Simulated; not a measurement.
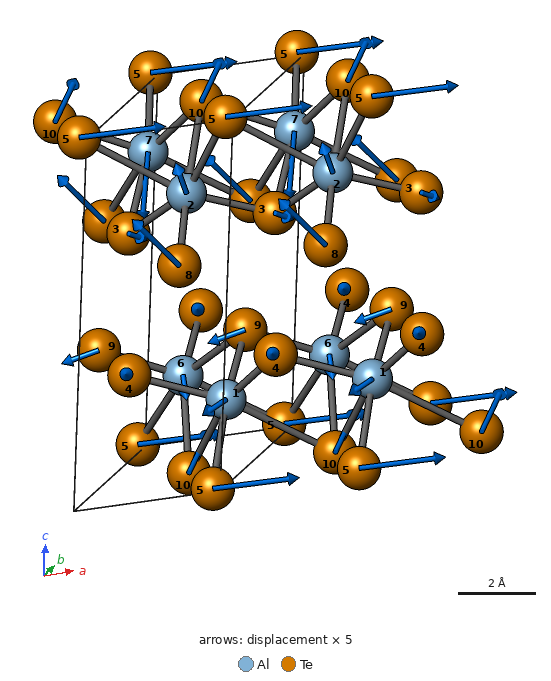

A relaxation of a crystal of Al₂Te₃ (built on the Sb2Te3-166 type type). The starting structure is drawn; blue arrows show the displacements (the part carried along by the change of the cell is left out), magnified 5 times.

Style: ball-and-stick. Shown: the cell of the calculation, reduced to other axes, repeated 2 × 1 × 1 with one cell outlined, slightly off an axis. Lengths and directions refer to the drawn axes.

Case: shaken.

Method: DFT, PBEsol, plane waves, PAW. (plane-wave cutoff 420 eV; k-point mesh 4 × 6 × 6; occupations fermi dirac; smearing width 0.05 eV; no spin polarisation; cell and atoms relaxed; force threshold 0.01 eV/Å; at most 120 steps)

> What happened in the run?

Over 8 accepted moves (11 points after the start) the energy falls by 2.099 eV per cell of the calculation. The largest force component goes from 2.4 to 0.0029 eV/Å. Pressure: 2.89 GPa at the start and 0.00 GPa at the end. The line search rejected the trial steps at points 4, 7 of the run, counted from 0. The SCF was repeated once at an unchanged geometry on a basis and grid sized afresh for the cell, which shifted the energy by 2.2 meV per cell of the calculation at most. The largest move relative to the cell is that of Te5, 0.47 Å roughly along [3 1 0]. By element the largest moves are Te 0.47 Å, Al 0.38 Å. The volume changes by +3.2 %, with a 4.019 → 3.988 Å (−0.8 %), b 7.018 → 6.987 Å (−0.4 %), c 9.784 → 10.219 Å (+4.5 %), α 82.7° → 83.2°, β 78.4° → 78.2°, γ 88.8° → 88.3°. Some distances before and after: Al2–Te5 3.226 → 2.736 Å, Al6–Te10 3.240 → 2.755 Å, Al7–Te8 3.177 → 2.700 Å, Al7–Te8 (another image) 3.126 → 2.708 Å. Among the angles between lasting bonds that change: Te8–Al7–Te8 79.2° → 95.0°, Al7–Te8–Al7 79.2° → 95.0°, Al1–Te5–Al2 98.6° → 113.5°. The space group stays P1 (No. 1). The run took 15 min on 2 threads of Arm Neoverse V1, on a shared host, peak memory 1.2 GiB.

Limits of the set-up: without a dispersion correction the spacing of layers or molecules that only dispersion holds together is unreliable.
